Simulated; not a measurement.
## AlP: band-structure calculation (part 2 of 2)

Continued. System: AlP (4 atoms in the cell). Method: DFT, HSE06, plane waves, PAW, no spin polarisation; cutoff 420 eV, 6×6×4 k-mesh, fixed occupations. The structure was built on a prototype by a generator. The geometry comes from this level: r2SCAN (a point of a series of strains). It belongs to a series of runs on one base structure; here: hydrostatic strain -2.0%.

Geometry of the input (Å; fractional positions):
```
3.7892  0.0000  0.0000
-1.8946  3.2816  0.0000
0.0000  0.0000  6.2251
Al 0.3333  0.6667  0.0003
Al 0.6667  0.3333  0.5003
P  0.3333  0.6667  0.3747
P  0.6667  0.3333  0.8747
```

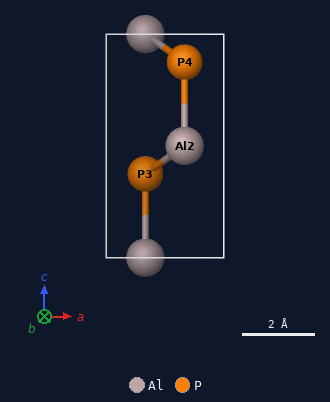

*The structure as given in the input (ball-and-stick view of the cell of the calculation, along the b axis; atoms are numbered from 1 in the order of the input). An atom can appear more than once, as a periodic image.*

Output, continued:
```
SCF iter   1: F=—  HF=-2590.783149 eV  |F-HF|=—  |Δ(HF+E_count)|=         —  Δρ=2.41e-3  dr2=3.68e-3  ethr=2.42e-6  ⟨swp⟩=7.4  Hψ=1605  notcnv=0
preconditioner: auto → none  [insulator: Δε(μ)=2.582 eV  Ē_g=10.418 eV  n_scr=10 (ndim 8)  ℏωp=16.9 eV  f_vac=0.000]
SCF iter   2: F=—  HF=-2590.781549 eV  |F-HF|=—  |Δ(HF+E_count)|=   1.60e-3  Δρ=1.14e-3  dr2=1.02e-3  ethr=2.42e-6  ⟨swp⟩=4.0  Hψ=953  notcnv=0
SCF iter   3: F=—  HF=-2590.785319 eV  |F-HF|=—  |Δ(HF+E_count)|=   3.77e-3  Δρ=4.23e-4  dr2=1.41e-4  ethr=2.42e-6  ⟨swp⟩=4.0  Hψ=948  notcnv=0
SCF iter   4: F=—  HF=-2590.785275 eV  |F-HF|=—  |Δ(HF+E_count)|=   4.46e-5  Δρ=4.68e-5  dr2=9.50e-6  ethr=8.08e-7  ⟨swp⟩=2.2  Hψ=636  notcnv=0
SCF iter   5: F=—  HF=-2590.785350 eV  |F-HF|=—  |Δ(HF+E_count)|=   7.56e-5  Δρ=6.59e-5  dr2=3.27e-6  ethr=7.98e-9  ⟨swp⟩=4.8  Hψ=1198  notcnv=0
SCF iter   6: F=-2590.785349 eV  HF=-2590.785349 eV  |F-HF|=2.94e-8  |Δ(HF+E_count)|=   1.03e-6  Δρ=6.19e-6  dr2=2.03e-7  ethr=7.98e-9  ⟨swp⟩=3.0  Hψ=748  notcnv=0
SCF 2 stopped early in 6 iterations: F = -2590.785349 eV  dr2 = 2.03e-7
  Residual-converged pass: ⟨swp⟩=3.3  Hψ=703  notcnv=0  max |occ|·‖R‖ = 6.3e-6 eV (tolerance 6.7e-6 eV)  dr2=2.00e-7  dr2_onsite=4.05e-9  max |Δocc| = 0.0e0
  greatest PAW one-centre occupation: 0.777 electrons in one spin orbital (limit 2), on the P atom at site 3 (counted from 0), in its partial waves of l = 0
hybrid outer 1: dexx = +4.896e-3 eV, tail = 2.62e-6 eV
Exchange kernel: α = 0.2500, screened, ω = 0.2079 Å⁻¹, Wigner–Seitz truncation, v(0) = 1046.5762 eV·Å³, q-mesh 6×6×4, nearest image of the exchange supercell L = 22.74 Å, pair-density grid 18×18×30, without the augmentation charges, whose exchange is taken in its separable form by FFT convolution over the k-point mesh (sized by the pseudopotential files, 24×24×45 at the most), smooth part of the exact exchange by density-matrix convolution in up to 2.84 GiB of GPU memory as planned if the GPU has room (build and FFT work areas not counted)
Frozen-core exchange: fock
SCF iter   1: F=—  HF=-2590.785375 eV  |F-HF|=—  |Δ(HF+E_count)|=         —  Δρ=9.63e-6  dr2=5.57e-8  ethr=8.18e-8  ⟨swp⟩=3.2  Hψ=698  notcnv=0
preconditioner: auto → none  [insulator: Δε(μ)=2.609 eV  Ē_g=10.427 eV  n_scr=10 (ndim 8)  ℏωp=16.9 eV  f_vac=0.000]
SCF iter   2: F=—  HF=-2590.785375 eV  |F-HF|=—  |Δ(HF+E_count)|=   7.29e-8  Δρ=4.33e-6  dr2=9.23e-9  ethr=3.06e-10  ⟨swp⟩=5.3  Hψ=1144  notcnv=0
SCF iter   3: F=-2590.785375 eV  HF=-2590.785375 eV  |F-HF|=3.10e-10  |Δ(HF+E_count)|=   1.70e-9  Δρ=1.74e-6  dr2=8.02e-10  ethr=4.90e-11  ⟨swp⟩=2.9  Hψ=659  notcnv=0  defer=4
SCF 3 converged in 3 iterations: F = -2590.785375 eV  dr2 = 8.02e-10
  Residual-converged pass: ⟨swp⟩=3.4  Hψ=705  notcnv=0  max |occ|·‖R‖ = 6.1e-7 eV (tolerance 6.3e-7 eV)  dr2=7.96e-10  dr2_onsite=1.29e-10  max |Δocc| = 0.0e0
hybrid outer 2: dexx = +8.293e-8 eV, tail = 2.34e-9 eV, Δε = 8.02e-4 eV (about 2.44e-5 eV left of the loop's levels), ΔF = 9.27e-5 eV/Å (tail 7.81e-5)
NSCF: frozen V_eff on 7 k-points
hybrid SCF converged: 2 outer / 9 inner (+2 warm-up), last move |dexx| = 8.29e-8 eV, tail = 2.34e-9 eV
Stability not checked: this state was not tested for a lower state beside it, because the functional holds exact exchange (a hybrid, or Hartree-Fock), whose exchange loop this test does not read (fock_operator; see scf.lower_state_search)
Free energy (F): -2590.785375 eV
Frozen-core exchange: fock
Harris-Foulkes:  -2590.785375 eV  (|F-HF|=3.10e-10)
Internal energy: -2590.785375 eV  (E = F + TS)
E sigma→0 (E₀):  -2590.785375 eV
Fermi energy:    5.196234 eV
--- Per-component energies (eV) ---
  E_band       = 0.619874
  E_kinetic    = 191.530522
  E_local      = -157.285109  (includes V_loc(G=0)·N_el)
  E_nonlocal   = 88.817823
  E_hartree    = 48.915672
  E_xc         = -167.223381
  E_vxc        = -148.696839  (∫ρ·V_xc dr)
  E_exx        = -24.065541  (= α·E_x^exact, valence–valence)
  E_paw        = -2089.282572  (= ΣΔE_a)
  E_vpaw       = -23.446764  (= ΣTr[D̂ρ^β])
  E_aug_tail   = 0.000002  (compensation charges beyond the density's cutoff)
  E_ewald      = -481.951791
  E_core_change = -0.241000  (= ΣΔE_core)
  E_smearing   = -0.000000  (= −TS)
  E_closure    = -0.000000  (closes the sum)
  Σ components = -2590.785375   (vs F -2590.785375, Δ=0.00e0)
--- Forces (eV/Å), atoms counted from 1 ---
  atom   1  Al     0.00000000     0.00000000    -0.01049917
  atom   2  Al    -0.00000000    -0.00000000    -0.01049917
  atom   3  P      0.00000000    -0.00000000     0.01050191
  atom   4  P     -0.00000000    -0.00000000     0.01050191
  max |Σ_I F_I| component: 5.47e-6 eV/Å
--- Stress (GPa, compression-positive) ---
        6.064091       0.000000      -0.000000
       -0.000000       6.064091      -0.000000
       -0.000000      -0.000000       6.000466
  P = ⅓ Tr σ = 6.0429 GPa (60.429 kbar)
--- Band table (eV; the first three rows and the last of 21) ---
  k-point 0: bands = ["-8.0198", "-6.0229", "-1.2978", "4.1141", "4.1141", "5.0453", "5.1962", "5.1962", "8.6364", "9.8801", "10.4042", "10.4042", "10.9960"]
  k-point 1: bands = ["-7.8183", "-6.4723", "-0.4472", "3.7211", "4.2480", "4.2480", "5.0075", "5.0075", "8.8704", "10.3910", "10.5075", "10.5075", "11.2765"]
  k-point 2: bands = ["-7.2485", "-7.2485", "1.4821", "1.4821", "4.6010", "4.6010", "4.6010", "4.6010", "9.5309", "9.5309", "10.9398", "10.9398", "10.9398"]
  k-point 20: bands = ["-5.3825", "-5.3825", "-0.8010", "-0.8010", "1.1733", "1.1733", "3.7632", "3.7632", "9.1905", "9.1905", "10.7613", "10.7613", "13.7228"]
```

File bands.tsv:
```
# k_distance	band_0	band_1	band_2	band_3	band_4	band_5	band_6	band_7	band_8	band_9	band_10	band_11	band_12
# fermi_ev = 5.196234
# lock_threshold_ev = 1e-6
# [0, 0, 0] at k_distance = 0.000000
# [0.5, 0, 0] at k_distance = 0.957343
# [0.3333333333, 0.3333333333, 0] at k_distance = 1.510065
# [0, 0, 0.5] at k_distance = 2.725260
# [0.5, 0, 0.5] at k_distance = 3.682603
# [0.3333333333, 0.3333333333, 0.5] at k_distance = 4.235325
# [0, 0.5, 0] at k_distance = 4.983784
# levels_relative_to = fermi_ev
# free_energy_ev = -2590.785375
# largest_residual_norms_ev = 1.786e-4 3.011e-4 4.444e-4 6.393e-4 3.665e-4 4.968e-4 4.631e-4 6.892e-4 1.245e-3 1.983e-3 1.422e-3 1.427e-3 1.110e-3
0.000000	-13.216004	-11.219092	-6.493989	-1.082121	-1.082121	-0.150973	0.000000	0.000000	3.440177	4.683900	5.208004	5.208004	5.799768
0.957343	-11.281471	-10.439762	-6.146854	-5.118155	-4.080092	-2.543868	-2.353742	-0.990374	2.608916	4.166008	5.005832	5.646277	7.610391
1.510065	-10.645524	-10.645524	-5.215099	-5.215099	-4.786411	-3.024794	-3.024794	-2.855823	2.768821	7.162007	7.396605	7.396605	7.747452
2.725260	-12.444700	-12.444700	-3.714119	-3.714118	-0.595234	-0.595234	-0.595234	-0.595234	4.334662	4.334662	5.743552	5.743552	5.743552
3.682603	-10.847538	-10.847538	-6.285784	-6.285784	-1.907042	-1.907042	-1.897606	-1.897606	3.082785	3.082785	4.078345	4.078345	8.207188
4.235325	-10.578733	-10.578733	-5.997251	-5.997251	-4.022939	-4.022939	-1.433077	-1.433077	3.994235	3.994235	5.565093	5.565093	8.526591
4.983784	-11.281471	-10.439762	-6.146854	-5.118155	-4.080092	-2.543868	-2.353742	-0.990374	2.608916	4.166008	5.005832	5.646277	7.610391
```

File rho_z.tsv:
```
# z_ang	rho[e/angstrom^3]
# format = dft-planar-average/11
# lattice	3.789236139	-0.000000000	0.000000000
# lattice	-1.894618070	3.281574757	0.000000000
# lattice	0.000000000	0.000000000	6.225070775
# sites	4
# site	13	0.000000000	2.187716505	0.001597176
# site	13	1.894618070	1.093858252	3.114132563
# site	15	0.000000000	2.187716505	2.332804365
# site	15	1.894618070	1.093858252	5.445339753
0.000000	2.365225e-1
0.138335	1.933146e-1
0.276670	1.564749e-1
0.415005	1.296991e-1
0.553340	1.134494e-1
0.691675	1.057744e-1
0.830009	1.041487e-1
0.968344	1.072997e-1
1.106679	1.153898e-1
1.245014	1.292403e-1
1.383349	1.495083e-1
1.521684	1.753475e-1
1.660019	2.033188e-1
1.798354	2.283095e-1
1.936689	2.477988e-1
2.075024	2.647143e-1
2.213358	2.834635e-1
2.351693	3.038823e-1
2.490028	3.210369e-1
2.628363	3.288076e-1
2.766698	3.216675e-1
2.905033	2.970067e-1
3.043368	2.584094e-1
3.181703	2.144883e-1
3.320038	1.737882e-1
3.458373	1.417289e-1
3.596708	1.203411e-1
3.735042	1.087108e-1
3.873377	1.043263e-1
4.011712	1.051410e-1
4.150047	1.106838e-1
4.288382	1.215364e-1
4.426717	1.385727e-1
4.565052	1.618802e-1
4.703387	1.893834e-1
4.841722	2.164666e-1
4.980057	2.386740e-1
5.118392	2.562515e-1
5.256726	2.737231e-1
5.395061	2.937050e-1
5.533396	3.132536e-1
5.671731	3.264674e-1
5.810066	3.273795e-1
5.948401	3.114669e-1
6.086736	2.789735e-1
```

File v_z.tsv:
```
# z_ang	v_es[eV]	v_tot[eV]
# format = dft-planar-average/11
# xc	hse06
# density_cutoff_ev	1680
# datasets	Al=:simpson_from_first_knot:soft:fock:shift=0	P=:simpson_from_first_knot:soft:fock:shift=0
# lattice	3.789236139	-0.000000000	0.000000000
# lattice	-1.894618070	3.281574757	0.000000000
# lattice	0.000000000	0.000000000	6.225070775
# sites	4
# site	13	0.000000000	2.187716505	0.001597176
# site	13	1.894618070	1.093858252	3.114132563
# site	15	0.000000000	2.187716505	2.332804365
# site	15	1.894618070	1.093858252	5.445339753
0.000000	1.150206e0	-7.682872e0
0.138335	2.098908e0	-6.303263e0
0.276670	2.744645e0	-5.117582e0
0.415005	3.367364e0	-3.897453e0
0.553340	4.175239e0	-2.540396e0
0.691675	5.260622e0	-1.156977e0
0.830009	6.457003e0	2.005534e-1
0.968344	7.445219e0	1.232534e0
1.106679	8.022111e0	1.712726e0
1.245014	8.165222e0	1.746426e0
1.383349	7.868246e0	1.264343e0
1.521684	7.011325e0	1.174814e-1
1.660019	5.430727e0	-1.846700e0
1.798354	3.251173e0	-4.428551e0
1.936689	8.800220e-1	-7.201619e0
2.075024	-1.273709e0	-9.760053e0
2.213358	-3.020533e0	-1.185461e1
2.351693	-4.250707e0	-1.330837e1
2.490028	-4.734933e0	-1.392204e1
2.628363	-4.266721e0	-1.355667e1
2.766698	-2.936778e0	-1.224970e1
2.905033	-1.170998e0	-1.039148e1
3.043368	4.871225e-1	-8.507980e0
3.181703	1.681303e0	-6.954258e0
3.320038	2.440100e0	-5.700799e0
3.458373	3.044884e0	-4.524569e0
3.596708	3.737328e0	-3.230420e0
3.735042	4.687409e0	-1.847946e0
3.873377	5.864313e0	-4.658051e-1
4.011712	6.995366e0	7.843419e-1
4.150047	7.788746e0	1.534317e0
4.288382	8.147087e0	1.785625e0
4.426717	8.075228e0	1.577674e0
4.565052	7.523124e0	7.871069e-1
4.703387	6.312816e0	-7.643547e-1
4.841722	4.394115e0	-3.086513e0
4.980057	2.060227e0	-5.818206e0
5.118392	-2.413042e-1	-8.528171e0
5.256726	-2.203046e0	-1.087486e1
5.395061	-3.711634e0	-1.267514e1
5.533396	-4.603279e0	-1.373029e1
5.671731	-4.623160e0	-1.386703e1
5.810066	-3.689116e0	-1.300385e1
5.948401	-2.073431e0	-1.135597e1
6.086736	-2.986326e-1	-9.423029e0
```

Results in brief:

- outcome: converged
- space group (tolerance 0.01 Å): P6₃mc (186)
- electrons treated: 16
- free energy: −2590.7854 eV
- Fermi energy: 5.196 eV
- gap on the k-point mesh: 2.61 eV
- pressure: 6.04 GPa
- largest force (length of the vector): 0.011 eV/Å
- hardware: 1 × NVIDIA H100 80GB HBM3, 2 threads of AMD EPYC (Zen 3), 1656 GiB of memory available, shared host
- wall time: 21 s (CPU time 27 s)
- peak memory: 2.1 GiB

The program warns: the exchange loop's threshold is looser than advised for the stress; the SCF threshold is looser than advised for the printed stress. The cell is under a pressure of 6.0 GPa at this level, so it is not at its volume of zero pressure.
